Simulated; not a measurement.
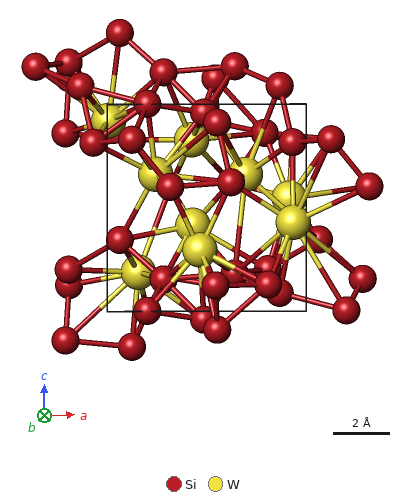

Starting frame of a dynamics run of an amorphous cell of composition Si5W3 (24 atoms in the cell). A ball-and-stick model of the simulation cell, seen along the b axis. Bonds to atoms that aren't drawn are left out.

Theory: DFT PBE, scalar-relativistic, plane waves, PAW.

Input
```yaml
crystal:
  lattice:
    - [7.204199, -0.081882, 0.007051]
    - [-0.081882, 7.490234, 0.162359]
    - [0.007051, 0.162359, 7.495186]
  atoms:
    - { symbol: Si, position: [0.6219948429, 0.9160904245, 0.6229540014] }
    - { symbol: Si, position: [0.8067163913, 0.5716693301, 0.203134483] }
    - { symbol: Si, position: [0.1244983829, 0.7966959534, 0.8296238499] }
    - { symbol: Si, position: [0.8665205405, 0.1518669507, 0.0882312668] }
    - { symbol: Si, position: [0.9306092597, 0.0229289585, 0.8157989784] }
    - { symbol: Si, position: [0.5433957362, 0.7062958954, 0.1252504352] }
    - { symbol: Si, position: [0.3168042865, 0.8530842592, 0.6016509352] }
    - { symbol: Si, position: [0.5527635919, 0.9204906651, 0.9113210347] }
    - { symbol: Si, position: [0.20133259, 0.0609277086, 0.0030166746] }
    - { symbol: Si, position: [0.8088514844, 0.8613761581, 0.1286689525] }
    - { symbol: Si, position: [0.2832549911, 0.2978128586, 0.1549469452] }
    - { symbol: Si, position: [0.4860226793, 0.2017400468, 0.9602543779] }
    - { symbol: Si, position: [0.0636720378, 0.3672965828, 0.3457702535] }
    - { symbol: Si, position: [0.7907987763, 0.7465234829, 0.8611500355] }
    - { symbol: Si, position: [0.6406813303, 0.3205944559, 0.1833635604] }
    - { symbol: W, position: [0.1563843151, 0.7354327155, 0.1896923436] }
    - { symbol: W, position: [0.4301583582, 0.5006353856, 0.4158016964] }
    - { symbol: W, position: [0.9346777602, 0.0288567241, 0.4291212302] }
    - { symbol: W, position: [0.4239339128, 0.5404422203, 0.8286342611] }
    - { symbol: W, position: [0.9146427451, 0.6237646325, 0.5459586149] }
    - { symbol: W, position: [0.0077190299, 0.4564722219, 0.9232719845] }
    - { symbol: W, position: [0.6942874041, 0.2732259251, 0.6604469466] }
    - { symbol: W, position: [0.2436219706, 0.2011796532, 0.6629320916] }
    - { symbol: W, position: [0.4655344387, 0.0096152131, 0.2969733873] }
  symmetry: { detect: false }
basis:
  ecutwfc: 320
  xc_grid: 1
kpoints:
  mp_grid: { grid: [1, 1, 1], shift: [0.25, 0.25, 0.25] }
hamiltonian:
  xc: pbe
scf:
  occupations: { method: fermi_dirac, width: 0.3051 }
  lower_state_search: "off"
  convergence: { dr2_threshold: 1.0e-05 }
output:
  forces: true
  stress: true
md:
  timestep: 3.0
  n_steps: 24
  ensemble: nvt_langevin
  friction: 0.03
  temperature: 3540.0
  initial_velocities: maxwell_boltzmann
  seed: 9304
```

Command:
```bash
dft run input.yaml --threads 2 --pin off --max-ram 5120MiB --backend cpu --events-out ev --progress --plain --runs-dir out
```

**Predict how the run goes.**

The mean temperature in the second half is 3327 K (standard deviation 216 K). The potential energy still changes at the end, so equilibrium isn't shown. The potential energy in the second half lies on average 239 meV per atom below the first frame. The mean pressure there is 2.9 GPa. Root-mean-square distances from the starting positions over the second half, with the common drift of all atoms taken out: Si 0.71 Å, W 0.28 Å. The run lasts only 72 fs, too short to tell vibration from diffusion. Bond changes: 7 Si–Si bonds break between 21 fs and 72 fs; one Si–Si bond forms at about 54 fs.

Along the run (each row but the first and the last is the mean over the interval that it begins):

| time (fs) | potential energy (meV/atom) | T (K) | p (GPa) |
| --- | --- | --- | --- |
| 0.0 | 0.0 | 3392 | -4.8 |
| 12.0 | -202.0 | 4688 | -3.7 |
| 24.0 | -198.4 | 3491 | 1.7 |
| 36.0 | -171.8 | 3509 | 5.4 |
| 48.0 | -244.6 | 3267 | 3.0 |
| 60.0 | -284.4 | 3238 | 1.1 |
| 72.0 | -297.9 | 3193 | 0.1 |

The paths of the atoms:

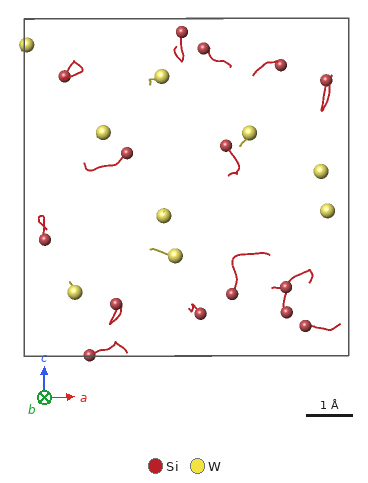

Limits of the set-up: the cutoff lies below the recommended one; the periodic images lie only 7.2 Å apart, so the values are limited by the cell's size.

Cost: 2.6 min on 2 threads of AMD EPYC (Zen 3), with other jobs on the host, peak memory 0.53 GiB.
